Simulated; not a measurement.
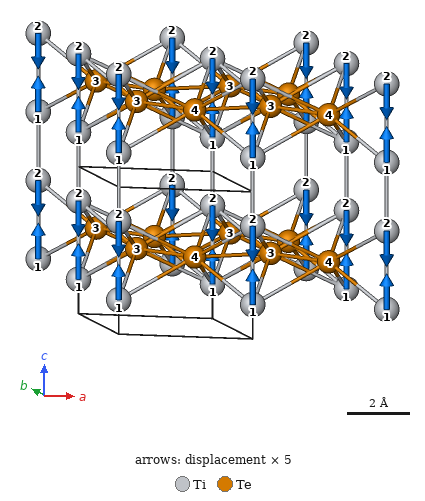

This is a relaxation of crystalline TiTe (a generated structure, set up in P6/mmm) (coarse preliminary run). The starting structure is drawn; blue arrows show the displacements (the part carried along by the change of the cell is left out), magnified 5 times.

Style: ball-and-stick. Shown: the cell of the calculation, repeated 2 × 2 × 2 with one cell outlined, slightly off an axis.

All numbers below come from DFT PBE, scalar-relativistic, plane waves, PAW. (plane-wave cutoff 420 eV; k-point mesh 6 × 6 × 4; occupations gaussian; smearing width 0.1 eV; no spin polarisation; cell and atoms relaxed; force threshold 0.04 eV/Å; at most 70 steps)

Q: Which element moves most?

A: Titanium: up to 0.24 Å, against 0.00 Å for tellurium.

Q: What happened in the run?

A: After 8 accepted moves (10 points after the start) the energy has fallen by 925 meV per atom. Largest force component: 0.46 eV/Å at the start, 0.02 eV/Å at the end. The pressure goes from 29.17 to 0.04 GPa. The SCF was repeated twice at an unchanged geometry on a basis and grid sized afresh for the cell, which shifted the energy by 13.5 meV per atom at most. The largest moves relative to the cell, 0.24 Å, are those of Ti1 and Ti2. Ti2 goes along −c. Te stays in place. Cell: a = b 4.477 → 5.228 Å (+16.8 %), c 4.850 → 4.686 Å (−3.4 %). Volume +31.7 %. Near-neighbour distances that change, for instance: Ti1–Ti2 2.586 → 2.019 Å, Te3–Te4 2.585 → 3.018 Å, Ti1–Ti2 (another image) 2.263 → 2.667 Å, Ti1–Te3 2.890 → 3.183 Å. The space group stays P6/mmm (No. 191). Cost: 50 s on 1 thread of Arm Neoverse V1, on a shared host, peak memory 0.41 GiB.
